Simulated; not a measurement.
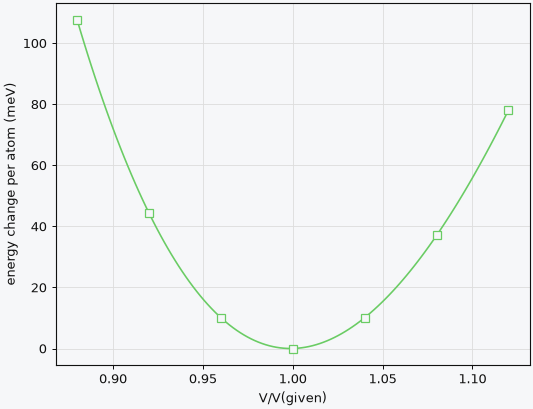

Plotted: energy change per atom against V/V(given) for Ti, space group P6/mmm (No. 191).

The given structure:
```xyz
3
Lattice="4.5680 0.0000 0.0000 -2.2840 3.9560 0.0000 0.0000 0.0000 2.8258" Properties=species:S:1:pos:R:3 pbc="T T T"
Ti    2.2840    3.9560    0.0000
Ti    0.0000    2.6373    1.4129
Ti    2.2840    1.3187    1.4129
```

Computed with an electronic-structure code: plane-wave DFT, scalar-relativistic PAW made under PBE with cores redone for the functional, no dispersion; the given relaxed cell is scaled uniformly, energy at zero smearing counts from the unscaled cell, pressure at the given Fermi-Dirac smearing is positive in compression. Level: r2SCAN, no spin polarisation.

- wave cutoff: 500 eV
- smearing width: 0.1 eV
- k mesh: 9×9×13

V(given) is 17.02 Å³/atom.

From this curve and the settings, what does the calculation give for the pressure at the same points?

The pressure falls from 18.79 GPa at V/V(given) 0.88 to −10.89 GPa at 1.12, and changes sign near 1.00.

```tsv
V/V(given)	pressure (GPa)
0.88	18.79
0.92	11.36
0.96	5.16
1.00	-0.01
1.04	-4.32
1.08	-7.91
1.12	-10.89
```

Run times: 7 timed runs behind this (r2SCAN equation of state; inputs of 3 atoms) needed 14 to 31 s of wall time each (median 22 s), on one thread of Intel Xeon Platinum 8259CL (Skylake/Cascade Lake). The hosts were shared with other jobs. The program was a development build.
